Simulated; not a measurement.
# Ru: geometry relaxation

- system: Ru (1 atom in the cell)
- method: DFT, PBE, PAW with the program's default frozen-core files, scalar-relativistic, no spin polarisation

The structure was built on a prototype by a generator; it need not be a known phase. It belongs to a series of runs on one base structure; here: cell relaxed at zero pressure.

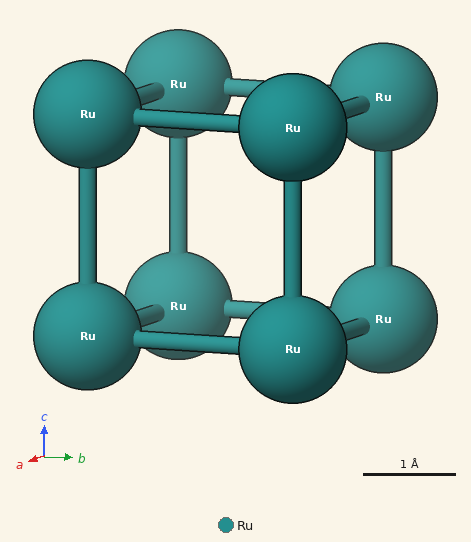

Fig. 1: The structure as given in the input (ball-and-stick view of the cell of the calculation, seen slightly off an axis). Near neighbours in the crystal (not all of them lie inside the picture): Ru has 6 Ru at 2.46 Å.

## Input
```yaml
crystal:
  lattice:
    - [2.4590359101, 0.0, 0.0]
    - [0.0, 2.4590359101, 0.0]
    - [0.0, 0.0, 2.4590359101]
  atoms:
    - { symbol: Ru, position: [0.0, 0.0, 0.0] }
kpoints:
  mp_grid: { grid: [15, 15, 15] }
scf:
  occupations: { method: fermi_dirac, width: 0.1 }
hamiltonian:
  xc: pbe
  pseudopotentials: { kind: paw }
output:
  forces: true
  stress: true
  write_density: true
  write_potential: true
  elf: true
  volumetric_format: npy
relax:
  f_tol: 0.005
  max_steps: 40
  cell: {}
```

Run on 1 thread of Arm Neoverse V1, 24 GiB of memory available, shared host.

Launched with:
```bash
dft run input.yaml --threads 1 --pin off --max-ram 2048MiB --backend cpu --events-out ev --progress --plain --runs-dir out
```

## Output
```
Engine: dft, aarch64-unknown-linux-gnu
Pseudopotentials: kind: paw
Pseudopotential: Ru, paw, valence charge 16, recommended cutoff 420 eV (normal), Ru.paw
Functional definition: PBE
  parameter kappa = 0.804
  parameter beta = 0.06672455060314922
  exchange = pbe_x(kappa = kappa, mu = beta*pi^2/3)
  correlation = pbe_c(beta = beta)
Crystal: 1 atoms, lattice volume = 14.869 Å³
Basis set: ecut = 420 eV, 257 PW (Γ), exchange–correlation on 36×36×36 points (8 copies of the dense FFT grid, shifted against one another)
Bands: 12, of which v1, the nominal top of the filled ones, is band 8 counted from 1 (7 counted from 0)
Symmetry: 48 space group operations
Space group: Pm-3m (ITA 221), of the structure as read, at distance tolerance 2.5e-5 Å
k-points: 120 of 3375
Non-local potential: Ru, projectors of the file, l = 0: 3, l = 1: 2, l = 2: 2, l = 3: 1
PAW form: soft (Blöchl's): semilocal exchange-correlation on the pseudo side does not see the compensation charge
PAW one-centre angular grid: Ru, 590 points (default); XC on 64 Gauss nodes
Initial density: superposition of atomic densities (neutral atoms: chi_scale 0, normalization atom), corrected by the library's trained network
Initial wavefunctions: pseudopotential atomic-orbital guess
Functional: x = pbe(κ = 0.804, μ = 0.2195149727645171), c = pbe(β = 0.06672455060314922)
SCF iter   1: F=—  HF=-5877.534551 eV  |F-HF|=—  |Δ(HF+E_count)|=         —  Δρ=8.56e-3  dr2=2.49e-3  ethr=1.77e-3  ⟨swp⟩=5.1  Hψ=8093  notcnv=0
preconditioner: auto → none  [metal: Δε(μ)=0.039 eV  Ē_g=10.781 eV  σ=0.100 eV  W_gap=0.10  n_scr=6 (ndim 8)  ℏωp=27.2 eV  f_vac=0.000  D(μ)=1.36/eV (n_scr^D=18)  sad-step TF]
SCF iter   2: F=—  HF=-5877.534025 eV  |F-HF|=—  |Δ(HF+E_count)|=   5.26e-4  Δρ=4.66e-3  dr2=7.11e-4  ethr=1.56e-5  ⟨swp⟩=2.4  Hψ=3038  notcnv=0
SCF iter   3: F=—  HF=-5877.534339 eV  |F-HF|=—  |Δ(HF+E_count)|=   3.14e-4  Δρ=6.88e-4  dr2=5.97e-5  ethr=4.44e-6  ⟨swp⟩=2.0  Hψ=1646  notcnv=0
SCF iter   4: F=—  HF=-5877.534345 eV  |F-HF|=—  |Δ(HF+E_count)|=   5.75e-6  Δρ=2.21e-4  dr2=3.51e-6  ethr=3.73e-7  ⟨swp⟩=2.0  Hψ=2389  notcnv=0
SCF iter   5: F=—  HF=-5877.534345 eV  |F-HF|=—  |Δ(HF+E_count)|=   2.15e-7  Δρ=4.24e-5  dr2=1.56e-7  ethr=2.20e-8  ⟨swp⟩=2.5  Hψ=2339  notcnv=0
SCF iter   6: F=-5877.534345 eV  HF=-5877.534345 eV  |F-HF|=7.09e-10  |Δ(HF+E_count)|=   2.87e-8  Δρ=4.44e-6  dr2=1.47e-9  ethr=6.25e-10  ⟨swp⟩=7.0  Hψ=7438  notcnv=0
SCF 1 converged in 6 iterations: F = -5877.534345 eV  dr2 = 1.47e-9
  greatest PAW one-centre occupation: 0.999 electrons in one spin orbital (limit 2), on the Ru atom at site 0 (counted from 0), in its partial waves of l = 0
relax step   1: F+E_penalty+E_count = -5877.53434499 eV  Δ(F+E_penalty+E_count) = +0.000e0 eV  max|allowed force component| = 0.000e0 eV/Å  Δτ_max = 0.0000 Å  P = +16.330 GPa  Ω = 14.869 Å³  (6 SCF iters, dr2 threshold 1.00e-7 eV, accepted)
Crystal: 1 atoms, lattice volume = 16.295 Å³
Basis set: ecut = 420 eV, 305 PW (Γ), exchange–correlation on 36×36×36 points (8 copies of the dense FFT grid, shifted against one another)
Initial density: handed on by an earlier stage of this run
Initial wavefunctions: those handed on with the density
iter 1 solved again at ethr=9.69e-6 eV; its pass at ethr=3.10e-3 eV (dr2=1.55e-3 eV) is discarded
SCF iter   1: F=—  HF=-5877.572777 eV  |F-HF|=—  |Δ(HF+E_count)|=         —  Δρ=3.80e-3  dr2=1.55e-3  ethr=9.69e-6  ⟨swp⟩=2.1  Hψ=10163  notcnv=0
preconditioner: auto → none  [metal: Δε(μ)=0.033 eV  Ē_g=9.952 eV  σ=0.100 eV  W_gap=0.08  n_scr=6 (ndim 8)  ℏωp=26.0 eV  f_vac=0.000  D(μ)=1.56/eV (n_scr^D=18)]
SCF iter   2: F=—  HF=-5877.572766 eV  |F-HF|=—  |Δ(HF+E_count)|=   1.08e-5  Δρ=2.01e-3  dr2=2.33e-4  ethr=9.69e-6  ⟨swp⟩=2.0  Hψ=1884  notcnv=0
SCF iter   3: F=—  HF=-5877.572817 eV  |F-HF|=—  |Δ(HF+E_count)|=   5.08e-5  Δρ=7.91e-4  dr2=4.19e-5  ethr=1.46e-6  ⟨swp⟩=2.6  Hψ=2444  notcnv=0
SCF iter   4: F=—  HF=-5877.572887 eV  |F-HF|=—  |Δ(HF+E_count)|=   7.04e-5  Δρ=4.72e-5  dr2=1.70e-7  ethr=2.62e-7  ⟨swp⟩=2.5  Hψ=1907  notcnv=0
SCF iter   5: F=-5877.572887 eV  HF=-5877.572887 eV  |F-HF|=1.11e-9  |Δ(HF+E_count)|=   1.52e-7  Δρ=7.16e-6  dr2=2.13e-9  ethr=6.25e-10  ⟨swp⟩=7.1  Hψ=7525  notcnv=0
SCF 2 converged in 5 iterations: F = -5877.572887 eV  dr2 = 2.13e-9
relax step   2: F+E_penalty+E_count = -5877.57288707 eV  Δ(F+E_penalty+E_count) = -3.854e-2 eV  max|allowed force component| = 0.000e0 eV/Å  Δτ_max = 0.0000 Å  P = -5.642 GPa  Ω = 16.295 Å³  energy of the carried Pulay correction = -6.902e-4 eV  (5 SCF iters, dr2 threshold 1.00e-7 eV, accepted)
Crystal: 1 atoms, lattice volume = 15.904 Å³
iter 1 solved again at ethr=1.24e-6 eV; its pass at ethr=3.10e-3 eV (dr2=1.98e-4 eV) is discarded
SCF iter   1: F=—  HF=-5877.580910 eV  |F-HF|=—  |Δ(HF+E_count)|=         —  Δρ=1.12e-3  dr2=1.50e-4  ethr=1.24e-6  ⟨swp⟩=2.0  Hψ=10001  notcnv=0
preconditioner: auto → none  [metal: Δε(μ)=0.017 eV  Ē_g=10.156 eV  σ=0.100 eV  W_gap=0.04  n_scr=6 (ndim 8)  ℏωp=26.3 eV  f_vac=0.000  D(μ)=1.50/eV (n_scr^D=18)]
SCF iter   2: F=—  HF=-5877.580892 eV  |F-HF|=—  |Δ(HF+E_count)|=   1.74e-5  Δρ=5.67e-4  dr2=1.87e-5  ethr=9.40e-7  ⟨swp⟩=2.1  Hψ=1928  notcnv=0
SCF iter   3: F=—  HF=-5877.580935 eV  |F-HF|=—  |Δ(HF+E_count)|=   4.29e-5  Δρ=2.37e-4  dr2=3.27e-6  ethr=1.17e-7  ⟨swp⟩=2.7  Hψ=2433  notcnv=0
SCF iter   4: F=—  HF=-5877.580936 eV  |F-HF|=—  |Δ(HF+E_count)|=   1.39e-6  Δρ=8.38e-5  dr2=3.82e-7  ethr=2.04e-8  ⟨swp⟩=1.0  Hψ=1440  notcnv=0
SCF iter   5: F=-5877.580937 eV  HF=-5877.580937 eV  |F-HF|=5.38e-9  |Δ(HF+E_count)|=   1.96e-7  Δρ=1.39e-5  dr2=1.07e-8  ethr=6.25e-10  ⟨swp⟩=7.0  Hψ=7431  notcnv=0
SCF 3 converged in 5 iterations: F = -5877.580937 eV  dr2 = 1.07e-8
relax step   3: F+E_penalty+E_count = -5877.58093669 eV  Δ(F+E_penalty+E_count) = -8.050e-3 eV  max|allowed force component| = 0.000e0 eV/Å  Δτ_max = 0.0000 Å  P = -0.681 GPa  Ω = 15.904 Å³  energy of the carried Pulay correction = -5.070e-4 eV  (5 SCF iters, dr2 threshold 1.00e-7 eV, accepted)
Crystal: 1 atoms, lattice volume = 15.853 Å³
iter 1 solved again at ethr=1.39e-8 eV; its pass at ethr=3.10e-3 eV (dr2=2.23e-6 eV) is discarded
SCF iter   1: F=—  HF=-5877.581026 eV  |F-HF|=—  |Δ(HF+E_count)|=         —  Δρ=1.51e-4  dr2=2.46e-6  ethr=1.39e-8  ⟨swp⟩=2.0  Hψ=9510  notcnv=0
preconditioner: auto → none  [metal: Δε(μ)=0.020 eV  Ē_g=10.186 eV  σ=0.100 eV  W_gap=0.05  n_scr=6 (ndim 8)  ℏωp=26.4 eV  f_vac=0.000  D(μ)=1.49/eV (n_scr^D=18)]
SCF iter   2: F=—  HF=-5877.581066 eV  |F-HF|=—  |Δ(HF+E_count)|=   4.06e-5  Δρ=7.95e-5  dr2=3.52e-7  ethr=1.39e-8  ⟨swp⟩=2.0  Hψ=1928  notcnv=0
SCF iter   3: F=-5877.581066 eV  HF=-5877.581066 eV  |F-HF|=2.19e-8  |Δ(HF+E_count)|=   5.77e-8  Δρ=3.11e-5  dr2=6.20e-8  ethr=6.25e-10  ⟨swp⟩=7.1  Hψ=7567  notcnv=0
SCF 4 converged in 3 iterations: F = -5877.581066 eV  dr2 = 6.20e-8
relax step   4: F+E_penalty+E_count = -5877.58106648 eV  Δ(F+E_penalty+E_count) = -1.298e-4 eV  max|allowed force component| = 0.000e0 eV/Å  Δτ_max = 0.0000 Å  P = +0.008 GPa  Ω = 15.853 Å³  energy of the carried Pulay correction = -4.832e-4 eV  (3 SCF iters, dr2 threshold 1.00e-7 eV, accepted)
Initial wavefunctions: pseudopotential atomic-orbital guess (no wavefunctions were taken with the density)
iter 1 solved again at ethr=6.39e-9 eV; its pass at ethr=3.10e-3 eV (dr2=1.02e-6 eV) is discarded
SCF iter   1: F=—  HF=-5877.581364 eV  |F-HF|=—  |Δ(HF+E_count)|=         —  Δρ=2.62e-4  dr2=8.03e-7  ethr=6.39e-9  ⟨swp⟩=3.2  Hψ=12404  notcnv=0
preconditioner: auto → none  [metal: Δε(μ)=0.021 eV  Ē_g=10.186 eV  σ=0.100 eV  W_gap=0.05  n_scr=6 (ndim 8)  ℏωp=26.4 eV  f_vac=0.000  D(μ)=1.49/eV (n_scr^D=18)]
SCF iter   2: F=—  HF=-5877.581420 eV  |F-HF|=—  |Δ(HF+E_count)|=   5.62e-5  Δρ=1.30e-4  dr2=1.72e-7  ethr=5.02e-9  ⟨swp⟩=2.2  Hψ=2420  notcnv=0
SCF iter   3: F=—  HF=-5877.581424 eV  |F-HF|=—  |Δ(HF+E_count)|=   4.72e-6  Δρ=2.93e-5  dr2=4.03e-8  ethr=1.08e-9  ⟨swp⟩=2.3  Hψ=1885  notcnv=0
SCF iter   4: F=—  HF=-5877.581425 eV  |F-HF|=—  |Δ(HF+E_count)|=   1.91e-7  Δρ=3.29e-6  dr2=3.86e-10  ethr=2.52e-10  ⟨swp⟩=3.0  Hψ=2449  notcnv=0
SCF iter   5: F=-5877.581425 eV  HF=-5877.581425 eV  |F-HF|=1.82e-12  |Δ(HF+E_count)|=   1.41e-9  Δρ=2.10e-7  dr2=1.92e-12  ethr=1.00e-12  ⟨swp⟩=3.8  Hψ=6830  notcnv=0
SCF 5 converged in 5 iterations: F = -5877.581425 eV  dr2 = 1.92e-12
relax step   5: F+E_penalty+E_count = -5877.58142462 eV  Δ(F+E_penalty+E_count) = -3.581e-4 eV  max|allowed force component| = 0.000e0 eV/Å  Δτ_max = 0.0000 Å  P = -0.023 GPa  Ω = 15.853 Å³  stress off target by 2.30e-2 GPa  SCF on the basis re-selected at this cell (its energy is not comparable with the rows above)  (5 SCF iters)
```

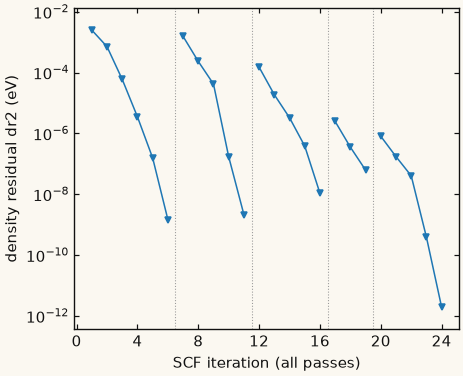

Fig. 2: Convergence of the self-consistent field: density residual dr2 against the SCF iteration. The dotted lines part the SCF passes of the relaxation: geometry steps, rejected trials and re-solves on a re-selected basis. The 5 passes take 3 to 6 iterations each, 24 in all.

```
basis re-selected at this cell: Δ(F+E_penalty+E_count) = -3.581e-4 eV, ΔP = -0.031 GPa vs the last step (what re-selecting the basis moved, of the pressure what is left beyond the Pulay correction that the steps carried, after the strain that the cell walked since its last selection, with what the two solves' SCF thresholds leave and, on support functions, any second-order correction that the steps lacked; it is no measure of the basis error at this ecutwfc). This SCF's stress stands 2.30e-2 GPa from its target on what of the cell is left free (relax.cell.stress_tol is 5.00e-2 GPa) and its largest allowed force component is 0.00e0 eV/Å (relax.f_tol is 5.00e-3 eV/Å): within both
SCF converged after 5 iterations
Free energy (F): -5877.581425 eV
Harris-Foulkes:  -5877.581425 eV  (|F-HF|=1.82e-12)
Internal energy: -5877.532572 eV  (E = F + TS)
E sigma→0 (E₀):  -5877.556998 eV
Entropy (-TS):   -0.048852 eV (-48.852 meV/atom)
Fermi energy:    19.636519 eV
--- Per-component energies (eV) ---
  E_band       = -111.386559
  E_kinetic    = 515.264964
  E_local      = -1499.463479  (includes V_loc(G=0)·N_el)
  E_nonlocal   = 345.547530
  E_hartree    = 494.293850
  E_xc         = -189.617442
  E_vxc        = -237.937774  (∫ρ·V_xc dr)
  E_paw        = -3461.817515  (= ΣΔE_a)
  E_vpaw       = -223.385350  (= ΣTr[D̂ρ^β])
  E_aug_tail   = -0.000171  (compensation charges beyond the density's cutoff)
  E_ewald      = -2081.740308
  E_smearing   = -0.048852  (= −TS)
  E_closure    = 0.000000  (closes the sum)
  Σ components = -5877.581425   (vs F -5877.581425, Δ=0.00e0)
--- Forces (eV/Å), atoms counted from 1 ---
  atom   1  Ru     0.00000000    -0.00000000     0.00000000
  max |Σ_I F_I| component: 1.44e-32 eV/Å
--- Stress (GPa, compression-positive) ---
       -0.022975      -0.000000       0.000000
       -0.000000      -0.022975      -0.000000
        0.000000      -0.000000      -0.022975
  P = ⅓ Tr σ = -0.0230 GPa (-0.230 kbar)
--- Band table (eV; the first three rows and the last of 120) ---
  k-point 0: bands = ["-53.3125", "-22.7400", "-22.7400", "-22.7400", "12.5241", "14.3260", "14.3260", "21.2448", "21.2448", "21.2448", "36.1646", "36.1646"]
  k-point 1: bands = ["-53.3069", "-22.7875", "-22.7360", "-22.7360", "12.6593", "14.3557", "14.4634", "21.1040", "21.1040", "21.2555", "35.3517", "36.4130"]
  k-point 2: bands = ["-53.2911", "-22.9203", "-22.7247", "-22.7247", "13.0218", "14.4410", "14.8927", "20.7254", "20.7254", "21.2860", "33.6295", "37.1068"]
  k-point 119: bands = ["-52.9354", "-23.5136", "-23.5124", "-23.5124", "14.9564", "15.0127", "15.0127", "23.1114", "23.1114", "28.9288", "31.6786", "32.4017"]
--- Relaxed structure (4 steps of the walk, 4 accepted, 1 SCFs on fresh bases) ---
  F+E_penalty+E_count = -5877.58142462 eV   max|allowed force component| = 0.000e0 eV/Å   (the final SCF, on the basis selected at the relaxed cell)
  cell:  # Å, volume = 15.8533 Å³
    - [2.512118318138651, -7.46297853450054e-34, 5.376554428081033e-34]
    - [-1.2598791719533168e-33, 2.512118318138651, 0.0]
    - [7.944461020597348e-34, 0.0, 2.512118318138651]
  atoms:
    - { symbol: Ru, position: [0.0, 0.0, 0.0] }
```

## File rho_z.tsv
```
# z_ang	rho[e/angstrom^3]
# format = dft-planar-average/11
# lattice	2.512118318	-0.000000000	0.000000000
# lattice	-0.000000000	2.512118318	0.000000000
# lattice	0.000000000	0.000000000	2.512118318
# sites	1
# site	44	0.000000000	0.000000000	0.000000000
0.000000	2.221314e0
0.139562	2.119938e0
0.279124	1.830913e0
0.418686	1.411597e0
0.558249	9.694179e-1
0.697811	6.128560e-1
0.837373	3.924775e-1
0.976935	2.849987e-1
1.116497	2.381691e-1
1.256059	2.244893e-1
1.395621	2.381691e-1
1.535183	2.849987e-1
1.674746	3.924775e-1
1.814308	6.128560e-1
1.953870	9.694179e-1
2.093432	1.411597e0
2.232994	1.830913e0
2.372556	2.119938e0
```

## File v_z.tsv
```
# z_ang	v_es[eV]	v_tot[eV]
# format = dft-planar-average/11
# xc	pbe
# density_cutoff_ev	1680
# datasets	Ru=:simpson_from_first_knot:soft
# lattice	2.512118318	-0.000000000	0.000000000
# lattice	-0.000000000	2.512118318	0.000000000
# lattice	0.000000000	0.000000000	2.512118318
# sites	1
# site	44	0.000000000	0.000000000	0.000000000
0.000000	-9.016556e0	-2.535882e1
0.139562	-7.806641e0	-2.395927e1
0.279124	-4.391128e0	-1.996819e1
0.418686	6.492714e-1	-1.397655e1
0.558249	6.470757e0	-6.924553e0
0.697811	1.203037e1	-3.394440e-2
0.837373	1.632867e1	5.445606e0
0.976935	1.890923e1	8.829591e0
1.116497	2.017271e1	1.039335e1
1.256059	2.057610e1	1.080907e1
1.395621	2.017271e1	1.039335e1
1.535183	1.890923e1	8.829591e0
1.674746	1.632867e1	5.445606e0
1.814308	1.203037e1	-3.394440e-2
1.953870	6.470757e0	-6.924553e0
2.093432	6.492714e-1	-1.397655e1
2.232994	-4.391128e0	-1.996819e1
2.372556	-7.806641e0	-2.395927e1
```

## Trajectory as extended XYZ (Å, eV, eV/Å), 5 frames, from step=1 to step=5
```
1
Lattice="2.4590 0.0000 0.0000 0.0000 2.4590 0.0000 0.0000 0.0000 2.4590" Properties=species:S:1:pos:R:3:forces:R:3 step=1 energy=-5877.53435 pressure_GPa=16.33
Ru    0.0000    0.0000    0.0000    0.0000   0.0000   0.0000
1
Lattice="2.5352 0.0000 0.0000 0.0000 2.5352 0.0000 0.0000 0.0000 2.5352" Properties=species:S:1:pos:R:3:forces:R:3 step=2 energy=-5877.57289 pressure_GPa=-5.64
Ru    0.0000    0.0000    0.0000    0.0000   0.0000   0.0000
1
Lattice="2.5148 0.0000 0.0000 0.0000 2.5148 0.0000 0.0000 0.0000 2.5148" Properties=species:S:1:pos:R:3:forces:R:3 step=3 energy=-5877.58094 pressure_GPa=-0.68
Ru    0.0000    0.0000    0.0000    0.0000   0.0000   0.0000
1
Lattice="2.5121 0.0000 0.0000 0.0000 2.5121 0.0000 0.0000 0.0000 2.5121" Properties=species:S:1:pos:R:3:forces:R:3 step=4 energy=-5877.58107 pressure_GPa=0.01
Ru    0.0000    0.0000    0.0000    0.0000   0.0000   0.0000
1
Lattice="2.5121 0.0000 0.0000 0.0000 2.5121 0.0000 0.0000 0.0000 2.5121" Properties=species:S:1:pos:R:3:forces:R:3 step=5 energy=-5877.58143 pressure_GPa=-0.02
Ru    0.0000    0.0000    0.0000    0.0000   0.0000   0.0000
```

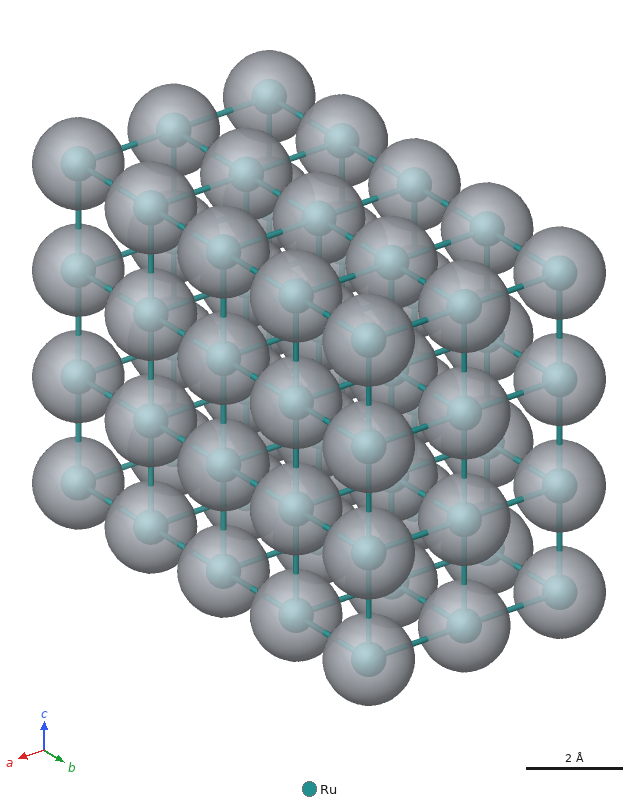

Fig. 3: Isosurface of the valence charge density (pseudo) at 0.8 e/Å³ (grey), seen at an oblique angle. Sticks mark near contacts. The outline is the cell set on symmetry axes. At this value the density breaks into separate islands; it holds about 75 % of the electrons treated as valence (semicore included). It is pinched off along the Ru–Ru (2.51 Å) contacts. On the grid the lowest density along these lines, outside the cores, is 0.52 e/Å³ (Ru–Ru, 2.51 Å). The plotted fields are those of the smooth pseudo-waves, so they aren't physical inside the PAW spheres.

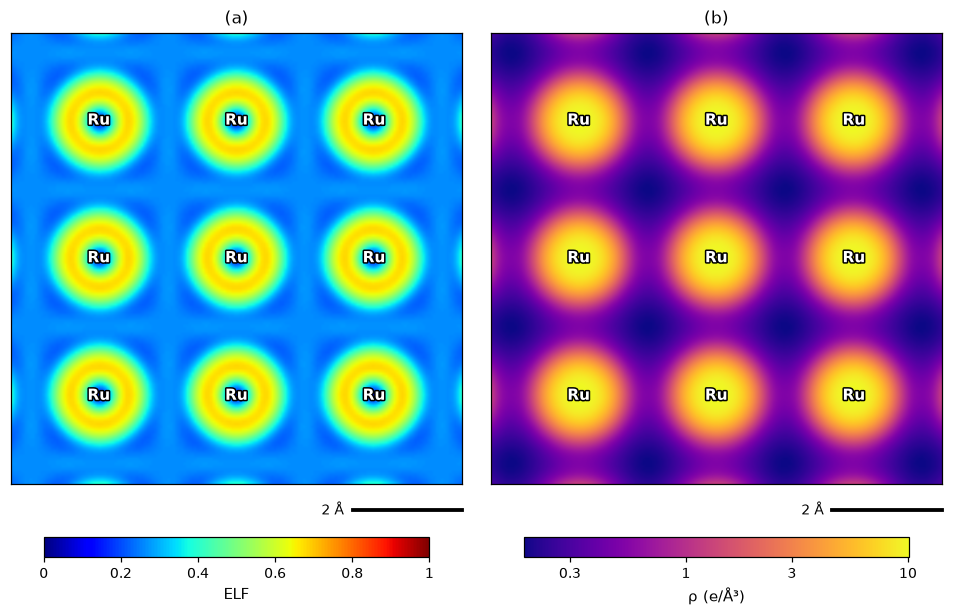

Fig. 4: (a) ELF; (b) valence charge density (pseudo) on the (100) plane of the conventional cell. The section cuts through Ru sites. Ru–Ru (2.51 Å): ρ is about 0.52 e/Å³ halfway; the ELF is about 0.25 at the midpoint (no localised pair between them). Away from the nuclei the density in this plane falls to 0.19 e/Å³ at its lowest. The strong features right at Ru lie inside the PAW spheres (semicore, d or f shells) and say nothing about bonding.

## Summary

| quantity | value |
| --- | --- |
| outcome | converged |
| space group (tolerance 0.01 Å) | Pm-3m (221) |
| electrons treated | 16 |
| free energy | −5877.5814 eV |
| Fermi energy | 19.637 eV |
| pressure | −0.02 GPa |
| final volume | 15.85 Å³ |
| largest force (length of the vector) at the end | under 0.001 eV/Å |
| final cell | a = 2.512 Å, b = 2.512 Å, c = 2.512 Å, α = 90.00°, β = 90.00°, γ = 90.00° |
| wall time | 7.5 s |
| peak memory | 0.29 GiB |
